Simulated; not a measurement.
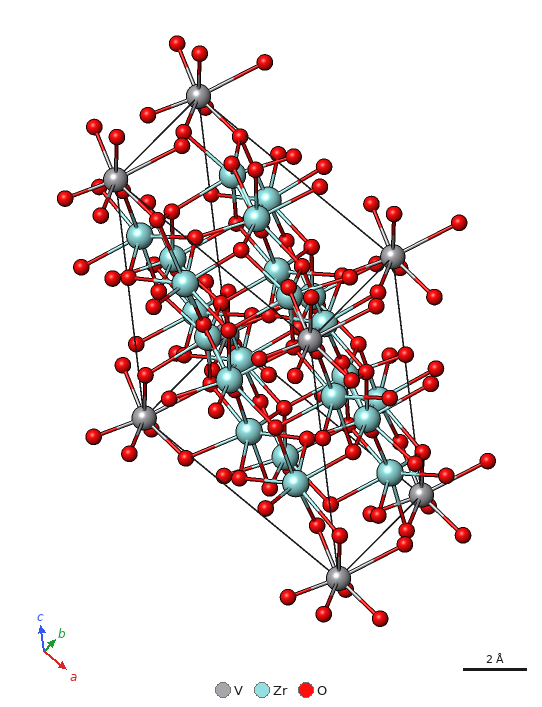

The image is a ball-and-stick drawing of a crystal, viewed slightly off an axis. The frame is the cell (the run's own, in a reduced setting); atoms at its boundary are shown with their periodic copies. Some neighbours outside the box are added.

Cell parameters: a = 8.55 Å, b = 8.55 Å, c = 9.52 Å, α = 108.05°, β = 110.78°, γ = 105.09°.

The composition is Zr₁₅VO₃₂.

Which atoms are bonded to Zr?

Seven O at about 2.0 to 2.6 Å. Some metal-metal contacts may not be counted.

What surrounds each V atom?

Each V has seven O at about 1.7 to 2.7 Å. Some metal-metal contacts may not be counted.

What is the topology of the bonding, in broad terms?

The bonds build a three-dimensional framework.

The initial geometry was a structure as deposited in the Crystallography Open Database, repeated into a supercell with a point defect put in. Earlier steps of the study may have refined or changed the cell and positions. It was run through an electronic-structure code as a DFT input.

The run behind this (48 atoms in its input) needed 97 s of wall time on 4 threads of Intel Xeon 6975P-C (Granite Rapids), with a peak memory of 5.2 GiB. The host was shared, and the program was a development build.
